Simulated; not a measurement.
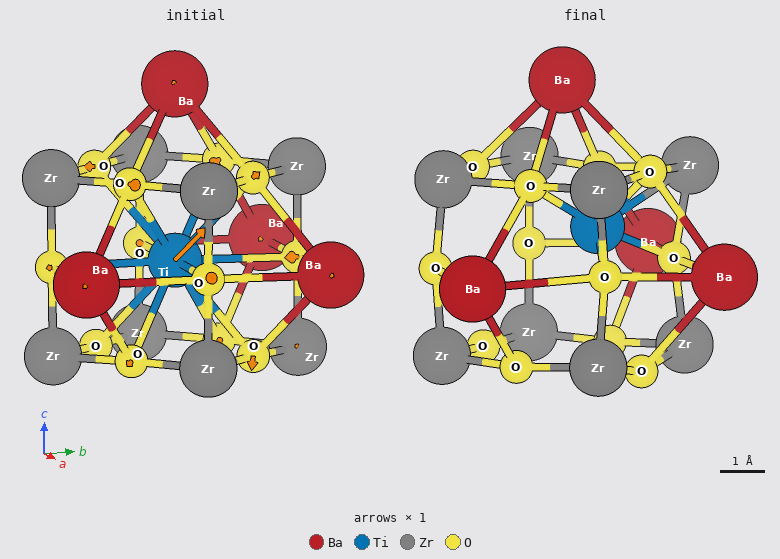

The structure of a defect cell of composition Ba$_{7}$TiZr$_{8}$O$_{24}$ before (left) and after (right) a relaxation, at one scale. The orange arrows give the displacements, at their true length.

The picture is a ball-and-stick view of the atoms within 4.2 Å of the atom that moves most (axes of the conventional cell (2 times the calculation's cell) (origin shifted)), seen slightly off an axis. Lengths and directions refer to the drawn axes.

All numbers below come from an electronic-structure code, DFT, PBEsol, PAW, plane waves. Set-up: plane-wave cutoff 420 eV; k-point mesh 1 × 1 × 1; mesh shifted by (0.25, 0.25, 0.25); collinear spin; atoms relaxed in a fixed cell; force threshold 0.03 eV/Å; at most 80 steps.

> What changed between the two?

The atom that moves furthest is the Ti atom (1.22 Å along [1 1 2]). By element the largest moves are Ti 1.22 Å, O 0.51 Å, Ba 0.13 Å, Zr 0.09 Å. The cell doesn't change. Some distances before and after: O–Ti 3.020 → 4.287 Å, O–Ti 2.938 → 1.969 Å, O–Ti 2.953 → 3.894 Å, O–Ti 2.970 → 3.906 Å. New near contacts form: Ti–Zr (3.60 → 2.79 Å), Ti–Zr (3.61 → 2.77 Å). The energy falls by 2.638 eV per cell of the calculation in 16 accepted moves (17 points after the start). The largest force component goes from 1.4 to 0.026 eV/Å. The line search rejected the trial step at point 13 of the run, counted from 0. The run may lie on a higher electronic state than the lowest, so the end point isn't shown to be the ground-state structure.

Limits of the set-up: the periodic images lie only 8.4 Å apart, so the values are limited by the cell's size.

Time and hardware: a run of the PBEsol relaxation behind this (40 atoms in its input) took 18 s of wall time on one NVIDIA GB200 GPU, with 8 threads of Arm Neoverse V2. The command was `dft run in.yaml --threads 8 --pin off --max-ram 118750MiB --runs-dir r --events-out ev --progress --plain --backend cuda --devices 0, --max-vram 170GiB`. The host was shared, so the time is rough. The program was a development build.
